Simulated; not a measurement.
# Run report: Si128C127, single-point calculation (part 3 of 3)

Si128C127 (defect cell, 255 atoms in the cell); DFT, HSE06, PAW, plane waves; cutoff 420 eV, 1×1×1 k-mesh, Fermi–Dirac smearing of 0.01 eV.

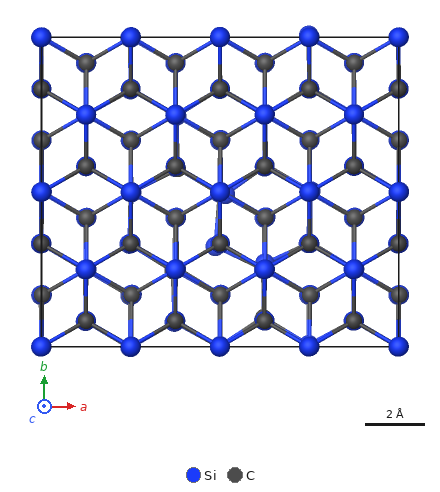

**Figure 1.** The structure as given in the input (ball-and-stick view of the cell of the calculation, along the c axis).

Output, continued:
```
  atom 185  C      0.00626802    -0.00618759     0.00117806
  atom 186  C      0.00384732     0.00011349     0.00277712
  atom 187  C     -0.00832717    -0.00436927     0.00070081
  atom 188  C      0.00335781     0.00098722     0.00139237
  atom 189  C     -0.00703934     0.00718012     0.00155226
  atom 190  C      0.00013249     0.00208929     0.00273928
  atom 191  C      0.00394563    -0.00150555     0.00257706
  atom 192  C      0.00336496     0.00153631     0.00601202
  atom 193  C      0.00829596     0.00115168     0.00377302
  atom 194  C      0.00414179    -0.00007688     0.00582354
  atom 195  C      0.01673704     0.00956018     0.00251202
  atom 196  C      0.00856164     0.00453687     0.01893027
  atom 197  C      0.00036156    -0.00021869     0.00292961
  atom 198  C      0.00627821    -0.00135206     0.00524552
  atom 199  C      0.00398855    -0.00008961     0.00406145
  atom 200  C      0.00328042     0.00055997     0.00627311
  atom 201  C     -0.00270586     0.00209301    -0.00032654
  atom 202  C     -0.00971362     0.00057716     0.01028460
  atom 203  C     -0.00195980    -0.00353535    -0.00006238
  atom 204  C     -0.00268600    -0.00872061     0.01069446
  atom 205  C      0.00115192    -0.00262117     0.00582940
  atom 206  C      0.00188080    -0.00120909     0.00541719
  atom 207  C      0.00767290     0.00180055     0.00399604
  atom 208  C      0.00290693     0.00199939     0.00554565
  atom 209  C      0.00466394     0.00007119     0.00799074
  atom 210  C     -0.00171127    -0.00070703     0.00007566
  atom 211  C     -0.00677798    -0.00356611     0.01616000
  atom 212  C      0.00358120     0.00230814    -0.00978250
  atom 213  C      0.00060857     0.00520233     0.00755987
  atom 214  C     -0.00054991    -0.00110967    -0.00023312
  atom 215  C      0.00140361     0.00309461     0.00513146
  atom 216  C      0.00086886     0.00254196     0.00692041
  atom 217  C     -0.00026246    -0.00038133     0.00476081
  atom 218  C      0.00668673     0.00240248     0.00709355
  atom 219  C     -0.00023129    -0.00022644     0.00554176
  atom 220  C      0.00460178     0.00295490     0.00589131
  atom 221  C     -0.00178763     0.00488908     0.00613599
  atom 222  C     -0.00065294     0.00255738     0.00626607
  atom 223  C      0.00602800    -0.00101030     0.00509849
  atom 224  C      0.00100424     0.00213696     0.00786316
  atom 225  C     -0.00786216    -0.00115513     0.00704898
  atom 226  C      0.00191960     0.00178270     0.00575047
  atom 227  C     -0.00381838    -0.01523981     0.01230677
  atom 228  C      0.00385102     0.00143678     0.00654154
  atom 229  C     -0.00503745     0.00518054     0.00669811
  atom 230  C      0.00007980     0.00149999     0.00584872
  atom 231  C      0.00432494    -0.01403392     0.00671921
  atom 232  C      0.00100851     0.00088203     0.00584413
  atom 233  C     -0.01139301     0.00670090     0.00450928
  atom 234  C      0.00177415     0.00176003     0.00668054
  atom 235  C     -0.01203285     0.00073380     0.00688258
  atom 236  C      0.00224136     0.00203812     0.00605155
  atom 237  C     -0.03751909    -0.03329654    -0.01255989
  atom 238  C      0.00082258     0.00120830     0.00490289
  atom 239  C      0.00041761     0.00032546     0.00632803
  atom 240  C     -0.03987297    -0.02035889    -0.01009559
  atom 241  C      0.00010538     0.00121351     0.00524270
  atom 242  C     -0.01952792     0.00179544     0.00438892
  atom 243  C      0.00000158     0.00336662     0.00689416
  atom 244  C     -0.00515921    -0.00166932     0.00802573
  atom 245  C      0.00261373     0.00138164     0.00593396
  atom 246  C     -0.00627502    -0.00434262     0.01799171
  atom 247  C      0.00258295     0.00016302     0.00580837
  atom 248  C     -0.00783063    -0.00677539     0.01787940
  atom 249  C      0.00041252     0.00093507     0.00602103
  atom 250  C      0.00458545    -0.00898558     0.00303397
  atom 251  C      0.00018534     0.00143492     0.00574847
  atom 252  C     -0.01363949    -0.01025748     0.01196793
  atom 253  C      0.00330052     0.00105697     0.00370997
  atom 254  C     -0.01512829    -0.01096190     0.00131670
  atom 255  C      0.00173178     0.00070565     0.00238329
  max |Σ_I F_I| component: 2.30e-4 eV/Å
--- Band table (eV) ---
  k-point 0: bands = ["-7.9755", "-7.8084", "-7.5436", "-7.4809", "-7.3947", "-7.3664", "-7.2279", "-7.0515", "-6.9997", "-6.9682", ... 555 levels left out ..., "14.6496", "14.6936", "14.7242", "14.7515", "14.7633", "14.7680", "14.8046", "14.8153", "14.8384", "14.8469", "14.8572", "14.8928", "14.9042", "14.9255", "14.9332", "14.9814", "14.9970", "15.0071", "15.0319", "15.0527", "15.0706", "15.0866", "15.0965", "15.1181", "15.1371", "15.1616", "15.1715", "15.2417", "15.3256",
      "15.3330", "15.3515", "15.3729", "15.4299", "15.4431", "15.5091", "15.5355", "15.5471", "15.5810", "15.5916", "15.6115", "15.6402", "15.7036", "15.7287", "15.7471", "15.7550", "15.7819", "15.8095", "15.8362", "15.8472", "15.8567", "15.8877", "15.9112", "15.9472", "15.9627", "15.9673", "15.9978", "16.0206", "16.0295", "16.0502", "16.0602", "16.0674", "16.0804", "16.0893", "16.1048", "16.1171", "16.1383", "16.1483", "16.1672", "16.1955",
      "16.2031", "16.2281", "16.2341", "16.2438", "16.2704", "16.3007", "16.3055", "16.3307", "16.3553", "16.3782", "16.3863", "16.4042", "16.4084", "16.4335", "16.4440", "16.5023", "16.5067", "16.5211", "16.5405", "16.5695", "16.5953", "16.6043", "16.6254", "16.6327", "16.6512", "16.6534", "16.6737", "16.7128", "16.7328", "16.7420", "16.7775", "16.7950", "16.8254", "16.8564", "16.8609", "16.8887", "16.9042", "16.9195", "16.9335", "16.9471",
      "16.9710", "16.9884", "17.0223", "17.0550", "17.0738", "17.1149", "17.1301", "17.1573", "17.1649", "17.1690", "17.1860", "17.2044", "17.2201", "17.2342", "17.2499", "17.2736", "17.2903", "17.3074", "17.3087", "17.3239", "17.3365", "17.3516", "17.3599", "17.3731", "17.4043", "17.4174", "17.4276", "17.4412", "17.4508", "17.4696", "17.4831", "17.5079", "17.5205", "17.5346", "17.5516", "17.5725", "17.5824", "17.5922", "17.6140", "17.6274",
      "17.6786", "17.6939", "17.7037", "17.7188", "17.7364", "17.7461", "17.7631", "17.8087", "17.8300", "17.8480", "17.8614", "17.8822", "17.9062", "17.9301", "17.9533", "17.9661", "17.9822", "18.0112", "18.0362", "18.0414", "18.0531", "18.0568", "18.0659", "18.0791", "18.0849", "18.0976", "18.1051", "18.1206", "18.1277", "18.1364", "18.1412", "18.1495", "18.1570", "18.1617", "18.1706", "18.1924", "18.1984", "18.2064", "18.2217", "18.2272",
      "18.2337", "18.2394", "18.2465", "18.2598", "18.2759", "18.2824", "18.2988", "18.3104", "18.3319", "18.3389", "18.3522"]
--- Löwdin populations: 255 sites ---
  site symbol       q [e]
     0     Si      2.8971
     1     Si      2.8979
     2     Si      2.8951
     3     Si      2.9013
     4     Si      2.8948
     5     Si      2.9012
     6     Si      2.8979
     7     Si      2.8975
     8     Si      2.8977
     9     Si      2.8987
    10     Si      2.8886
    11     Si      2.9009
    12     Si      2.8972
    13     Si      2.8989
    14     Si      2.8970
    15     Si      2.8983
    16     Si      2.8999
    17     Si      2.8967
    18     Si      2.9039
    19     Si      2.8958
    20     Si      2.9047
    21     Si      2.8958
    22     Si      2.9005
    23     Si      2.8966
    24     Si      2.8984
    25     Si      2.8966
    26     Si      2.8970
    27     Si      2.8945
    28     Si      2.8992
    29     Si      2.8965
    30     Si      2.8980
    31     Si      2.8977
    32     Si      2.9108
    33     Si      2.9111
    34     Si      2.9093
    35     Si      2.9260
    36     Si      2.9113
    37     Si      2.9111
    38     Si      2.9114
    39     Si      2.9116
    40     Si      2.9113
    41     Si      2.9133
    42     Si      2.9113
    43     Si      2.9134
    44     Si      2.9115
    45     Si      2.9110
    46     Si      2.9107
    47     Si      2.9118
    48     Si      2.9132
    49     Si      2.9046
    50     Si      2.9110
    51     Si      2.9028
    52     Si      2.9136
    53     Si      2.9040
    54     Si      2.9120
    55     Si      2.9108
    56     Si      2.9115
    57     Si      2.9112
    58     Si      2.9115
    59     Si      2.9110
    60     Si      2.9116
    61     Si      2.9101
    62     Si      2.9117
    63     Si      2.9109
    64     Si      2.9085
    65     Si      2.9126
    66     Si      2.9104
    67     Si      2.9120
    68     Si      2.9048
    69     Si      2.9122
    70     Si      2.9051
    71     Si      2.9122
    72     Si      2.9112
    73     Si      2.9117
    74     Si      2.9108
    75     Si      2.9114
    76     Si      2.9207
    77     Si      2.9113
    78     Si      3.2532
    79     Si      2.9114
    80     Si      2.9204
    81     Si      2.9112
    82     Si      2.9113
    83     Si      2.9121
    84     Si      2.9115
    85     Si      2.9110
    86     Si      2.9076
    87     Si      2.9107
    88     Si      2.9087
    89     Si      2.9107
    90     Si      2.9128
    91     Si      2.9113
    92     Si      2.9108
    93     Si      2.9107
    94     Si      2.9148
    95     Si      2.9110
    96     Si      2.8969
    97     Si      2.8977
    98     Si      2.9002
    99     Si      2.8976
   100     Si      2.8980
   101     Si      2.8976
   102     Si      2.8971
   103     Si      2.8977
   104     Si      2.9024
   105     Si      2.8978
   106     Si      3.1902
   107     Si      2.8983
   108     Si      2.9013
   109     Si      2.8977
   110     Si      2.8997
   111     Si      2.8977
   112     Si      2.9090
   113     Si      2.8978
   114     Si      3.2187
   115     Si      2.8973
   116     Si      3.2238
   117     Si      2.8973
   118     Si      2.9098
   119     Si      2.8981
   120     Si      2.8939
   121     Si      2.8980
   122     Si      2.8933
   123     Si      2.8977
   124     Si      2.8959
   125     Si      2.8980
   126     Si      2.8988
   127     Si      2.8976
   128      C      5.0087
   129      C      5.0087
   130      C      5.0098
   131      C      5.0061
   132      C      5.0099
   133      C      5.0067
   134      C      5.0085
   135      C      5.0081
   136      C      5.0085
   137      C      5.0089
   138      C      5.0088
   139      C      4.9629
   140      C      5.0087
   141      C      5.0089
   142      C      5.0087
   143      C      5.0080
   144      C      5.0078
   145      C      5.0089
   146      C      5.0085
   147      C      5.0057
   148      C      5.0084
   149      C      5.0063
   150      C      5.0073
   151      C      5.0081
   152      C      5.0076
   153      C      5.0102
   154      C      5.0079
   155      C      5.0094
   156      C      5.0075
   157      C      5.0111
   158      C      5.0085
   159      C      5.0085
   160      C      5.0086
   161      C      5.0084
   162      C      5.0115
   163      C      5.0064
   164      C      5.0109
   165      C      5.0065
   166      C      5.0084
   167      C      5.0086
   168      C      5.0098
   169      C      5.0079
   170      C      5.0103
   171      C      5.0091
   172      C      5.0100
   173      C      5.0080
   174      C      5.0098
   175      C      5.0082
   176      C      5.0058
   177      C      5.0092
   178      C      4.9744
   179      C      5.0084
   180      C      4.9730
   181      C      5.0084
   182      C      5.0068
   183      C      5.0092
   184      C      5.0069
   185      C      5.0092
   186      C      5.0092
   187      C      5.0101
   188      C      5.0056
   189      C      5.0092
   190      C      5.0076
   191      C      5.0087
   192      C      5.0202
   193      C      5.0189
   194      C      5.0263
   195      C      5.0078
   196      C      5.0189
   197      C      5.0193
   198      C      5.0191
   199      C      5.0189
   200      C      5.0201
   201      C      5.0167
   202      C      5.0200
   203      C      5.0165
   204      C      5.0194
   205      C      5.0185
   206      C      5.0203
   207      C      5.0181
   208      C      5.0134
   209      C      5.0221
   210      C      5.0179
   211      C      5.0246
   212      C      5.0126
   213      C      5.0223
   214      C      5.0176
   215      C      5.0192
   216      C      5.0195
   217      C      5.0199
   218      C      5.0195
   219      C      5.0199
   220      C      5.0194
   221      C      5.0193
   222      C      5.0181
   223      C      5.0192
   224      C      5.0187
   225      C      5.0190
   226      C      5.0189
   227      C      5.0189
   228      C      5.0078
   229      C      5.0191
   230      C      5.0072
   231      C      5.0191
   232      C      5.0181
   233      C      5.0192
   234      C      5.0196
   235      C      5.0193
   236      C      4.9721
   237      C      5.0192
   238      C      5.0192
   239      C      4.9722
   240      C      5.0193
   241      C      5.0105
   242      C      5.0190
   243      C      5.0189
   244      C      5.0192
   245      C      5.0106
   246      C      5.0191
   247      C      5.0109
   248      C      5.0191
   249      C      5.0163
   250      C      5.0189
   251      C      5.0190
   252      C      5.0194
   253      C      5.0114
   254      C      5.0189
  spilling = 0.010240 (of n_electrons = 1020.000000)
```

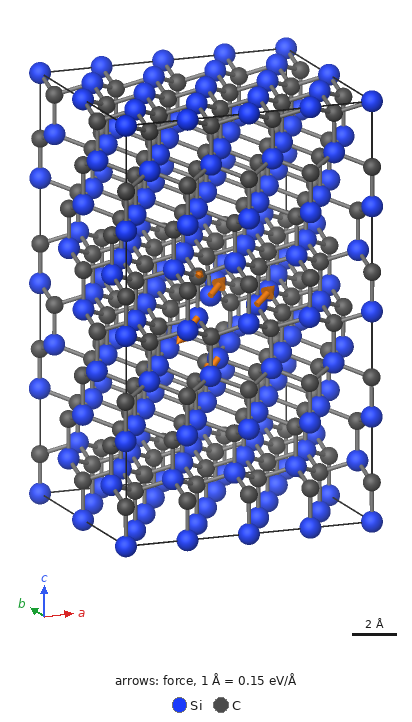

**Figure 2.** Forces on the atoms as orange arrows (ball-and-stick view of the cell of the calculation, seen slightly off an axis); the smallest are left out. The largest act on Si107 (0.27 eV/Å); Si115 (0.22 eV/Å); Si117 (0.21 eV/Å); Si79 (0.19 eV/Å). Atoms are counted from 1 in the order of the input and aren't labelled in the picture. 

Results in brief:

- outcome: converged
- electrons treated: 1020
- free energy: −113381.7444 eV
- Fermi energy: 11.059 eV
- largest force (length of the vector): 0.272 eV/Å
- hardware: 1 × NVIDIA GB300 Max-Q, 32 threads of Arm Neoverse-V2, 180 GiB of memory available, shared host
- wall time: 2.6 min (CPU time 20 min)
- peak memory: 13 GiB

Notes:

The k-point mesh may be coarse for a cell of this size, so the results may not be converged.
